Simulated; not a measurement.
# Band-structure calculation of V

V (Pm-3m, 1 atom in the cell), computed with DFT, PBE, all-electron LAPW, scalar-relativistic, no spin polarisation.

Its volume is 0.45 times that of the source entry. It belongs to a series of runs on one base structure; here: volume scaled by 0.45, LAPW. Figures and captions count atoms from 1; the log counts them from 0 in places.

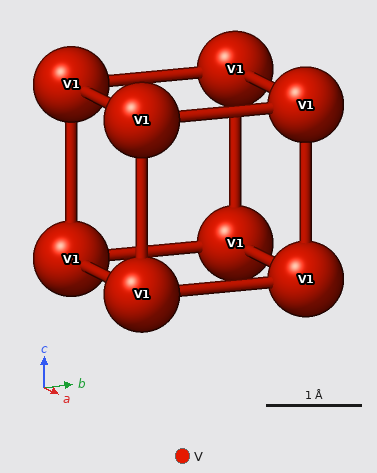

The input geometry (ball-and-stick view of the cell of the calculation, seen slightly off an axis; atoms are numbered from 1 in the order of the input). An atom can appear more than once, as a periodic image.

The input
```yaml
crystal:
  lattice:
    - [1.8786737264, 0.0, 0.0]
    - [0.0, 1.8786737264, 0.0]
    - [0.0, 0.0, 1.8786737264]
  atoms:
    - { symbol: V, position: [0.0, 0.0, 0.0] }
kpoints:
  mp_grid: { grid: [15, 15, 15] }
  band_path:
    path:
      - [0.0, 0.0, 0.0]
      - [0.0, 0.5, 0.0]
      - [0.5, 0.5, 0.0]
      - [0.0, 0.0, 0.0]
      - [0.5, 0.5, 0.5]
      - [0.0, 0.5, 0.0]
      - [0.5, 0.5, 0.5]
      - [0.5, 0.5, 0.0]
    npoints: 8
scf:
  occupations: { method: fermi_dirac, width: 0.08 }
hamiltonian:
  xc: pbe
  pseudopotentials: { kind: all_electron, lapw: { basis_error: 0.001 } }
output:
  forces: true
  stress: true
  eigenvalues: true
  populations: true
  dos: { projected: true, de: 0.2, e_range: [-14, 8] }
```

Hardware: 1 thread of Arm Neoverse V1, 112 GiB of memory available, shared host.

Launched with:
```bash
dft run input.yaml --threads 1 --pin off --max-ram 2048MiB --backend cpu --events-out ev --progress --plain --runs-dir out
```

The program's output
```
V: projections on atomic orbitals take those of the free atom 1s2 2s2 2p6 3s2 3p6 3d3 4s2, of charge +0.00 (hamiltonian.pseudopotentials.projection_atoms)
LAPW: plane waves up to 11.753 Å⁻¹, error target 1.0e-3 eV per atom; small_component_spin mean_spin; V in spheres of 0.939 Å, 21 of its electrons in bands, Dirac shells [] (how accurate: hamiltonian.pseudopotentials.lapw.basis_error, Limitations)
Engine: dft, aarch64-unknown-linux-gnu
Pseudopotentials: kind: all_electron
Pseudopotential: V, LAPW, valence charge 21, lapw/all_electron/scalar/gaussian/V, Koelling and Harmon's equation, gaussian nucleus
Functional definition: PBE
  parameter kappa = 0.804
  parameter beta = 0.06672455060314922
  exchange = pbe_x(kappa = kappa, mu = beta*pi^2/3)
  correlation = pbe_c(beta = beta)
Crystal: 1 atoms, lattice volume = 6.631 Å³
Basis set: ecut = 526.2998586609375 eV, 179 PW (Γ), exchange–correlation at level 2
Bands: 15, of which v1, the nominal top of the filled ones, is band 11 counted from 1 (10 counted from 0)
Symmetry: 48 space group operations
Space group: Pm-3m (ITA 221), of the structure as read, at distance tolerance 1.9e-5 Å
k-points: 120 of 3375
Non-local potential: V, projectors of the file, none
Initial density: superposition of atomic densities (chi_scale 0.1, normalization cell)
Initial wavefunctions: plane waves of lowest kinetic energy (no species holds an atomic orbital)
Functional: x = pbe(κ = 0.804, μ = 0.2195149727645171), c = pbe(β = 0.06672455060314922)
iter 1 solved again at ethr=1.89e-4 eV; its pass at ethr=1.00e-1 eV (dr2=3.96e-2 eV) is discarded
SCF iter   1: F=—  HF=-25824.753939 eV  |F-HF|=—  |Δ(HF+E_count)|=         —  Δρ=4.13e-2  dr2=3.98e-2  ethr=1.89e-4  ⟨swp⟩=2.9  Hψ=11640  notcnv=0
preconditioner: auto → none  [metal: Δε(μ)=0.062 eV  Ē_g=31.983 eV  σ=0.080 eV  W_gap=0.19  n_scr=0 (ndim 8)  ℏωp=47.8 eV  f_vac=0.000  D(μ)=0.74/eV (n_scr^D=6)]
SCF iter   2: F=—  HF=-25824.739539 eV  |F-HF|=—  |Δ(HF+E_count)|=   1.44e-2  Δρ=1.93e-2  dr2=7.76e-3  ethr=1.89e-4  ⟨swp⟩=2.0  Hψ=5143  notcnv=0
iter 3 solved again at ethr=4.28e-8 eV; its pass at ethr=3.69e-5 eV (dr2=9.00e-6 eV) is discarded
SCF iter   3: F=—  HF=-25824.736617 eV  |F-HF|=—  |Δ(HF+E_count)|=   2.92e-3  Δρ=7.69e-4  dr2=8.98e-6  ethr=4.28e-8  ⟨swp⟩=2.6  Hψ=8906  notcnv=0
SCF iter   4: F=—  HF=-25824.736629 eV  |F-HF|=—  |Δ(HF+E_count)|=         —  Δρ=1.58e-4  dr2=9.86e-7  ethr=4.28e-8  ⟨swp⟩=2.0  Hψ=5128  notcnv=0
the basis was enlarged: its passes take 449.9 KiB over the memory plan, 1 of 1 planned eigensolver slots
SCF iter   5: F=-25824.736628 eV  HF=-25824.736628 eV  |F-HF|=2.98e-8  |Δ(HF+E_count)|=   1.33e-6  Δρ=2.38e-5  dr2=9.94e-9  ethr=4.69e-9  ⟨swp⟩=2.1  Hψ=5145  notcnv=0
SCF 1 converged in 5 iterations: F = -25824.736628 eV  dr2 = 9.94e-9
```

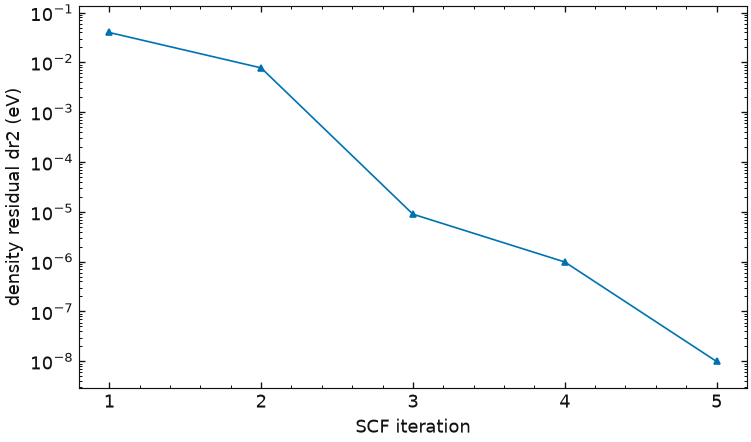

Convergence of the self-consistent field: density residual dr2 against the SCF iteration. The residual falls at every step.

```
NSCF: frozen V_eff on 57 k-points
SCF converged after 5 iterations
Free energy (F): -25824.736628 eV
Harris-Foulkes:  -25824.736628 eV  (|F-HF|=2.98e-8)
Internal energy: -25824.721123 eV  (E = F + TS)
E sigma→0 (E₀):  -25824.728876 eV
Entropy (-TS):   -0.015505 eV (-15.505 meV/atom)
Fermi energy:    37.227215 eV
--- Per-component energies (eV) ---
  E_band       = -3751.274927
  E_kinetic    = 26160.594706
  E_xc         = -1251.616995
  E_electrostatic = -50733.698834  (all electrons and nuclei)
  E_smearing   = -0.015505  (= −TS)
  E_closure    = 0.000000  (closes the sum)
  E_atoms      = -25823.683572  (free atoms, spherical and without spin; not in F)
  Σ components = -25824.736628   (vs F -25824.736628, Δ=0.00e0)
  Basis errors (estimates in eV, not in F): energy 4.3e-4 per atom: plane waves 3.8e-4 (2.1e-4 summed), levels above the bands 1.1e-112, relativity 4.3e-8, radial functions 4.2e-5, core shells 2.7e-15; eigenvalues (radial functions only) 2.4e-6; not estimated: angular momenta, meshes, grids; target (lapw.basis_error) 1.0e-3; muffin-tin radii V 0.939 Å
--- Forces (eV/Å), atoms counted from 1 ---
  atom   1  V     -0.00000000    -0.00000000    -0.00000000
  max |Σ_I F_I| component: 1.81e-31 eV/Å
--- Stress (GPa, compression-positive) ---
      503.951493       0.000000       0.000000
        0.000000     503.951493       0.000000
        0.000000       0.000000     503.951493
  P = ⅓ Tr σ = 503.9515 GPa (5039.515 kbar)
--- Band table (eV; the first three rows and the last of 120) ---
  k-point 0: bands = ["-556.9398", "-457.4399", "-457.4399", "-457.4399", "-29.5671", "1.8991", "1.8991", "1.8991", "30.4118", "30.4118", "30.8663", "44.9886", "44.9886", "44.9886", "68.0349"]
  k-point 1: bands = ["-556.9398", "-457.4399", "-457.4399", "-457.4399", "-29.4934", "1.5006", "1.9328", "1.9328", "30.4881", "30.7314", "31.2430", "44.6624", "44.6624", "45.0131", "66.5986"]
  k-point 2: bands = ["-556.9398", "-457.4399", "-457.4399", "-457.4399", "-29.2804", "0.4280", "2.0286", "2.0286", "30.7083", "31.2216", "32.6846", "43.7901", "43.7901", "45.0829", "63.7824"]
  k-point 119: bands = ["-556.9398", "-457.4399", "-457.4399", "-457.4399", "-24.0504", "-2.7952", "-2.7925", "-2.7925", "29.9460", "30.1035", "30.1035", "47.5777", "48.6794", "48.6794", "67.1377"]
--- Löwdin populations: 1 site ---
  site symbol       q [e]
     0      V     22.9400
  spilling = 0.002610 (of n_electrons = 23.000000)
```

File populations.tsv
```
# site	symbol	l	j	q
# orbitals = lowdin
# n_electrons = 23.000000
# spilling = 0.002610
# projection_atom_V: 1s2 2s2 2p6 3s2 3p6 3d3 4s2
0	V	0_1S	-	1.999875
0	V	0_2S	-	1.993102
0	V	0_3S	-	1.855753
0	V	0_4S	-	0.505218
0	V	1_2P	-	5.999773
0	V	1_3P	-	5.901704
0	V	2_3D	-	4.684550
```

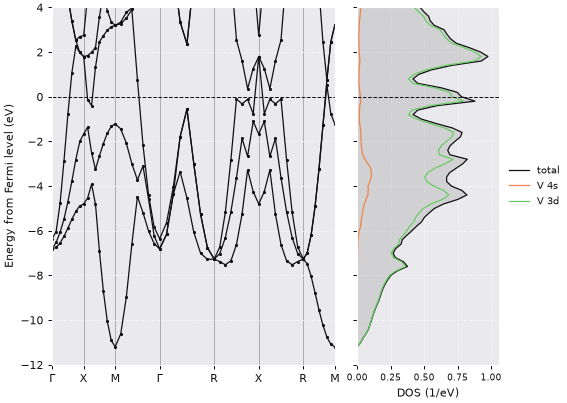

Band structure along Γ–X–M–Γ–R–X–R–M and density of states (projected on atomic shells), with energies from the Fermi level. Bands cross the Fermi level: a metal at this level of theory.

Summary

| quantity | value |
| --- | --- |
| outcome | converged |
| space group (tolerance 0.01 Å) | Pm-3m (221) |
| electrons in bands | 21 |
| free energy | −25824.7366 eV |
| Fermi energy | 37.227 eV |
| pressure | 503.95 GPa |
| electronic character | metal |
| largest force (length of the vector) | under 0.001 eV/Å |
| wall time | 10 s |
| peak memory | 0.29 GiB |

Notes

The run has no spin polarisation, so a magnetic state may lie lower. The cell is under a pressure of 504 GPa at this level, so it is not at its volume of zero pressure.
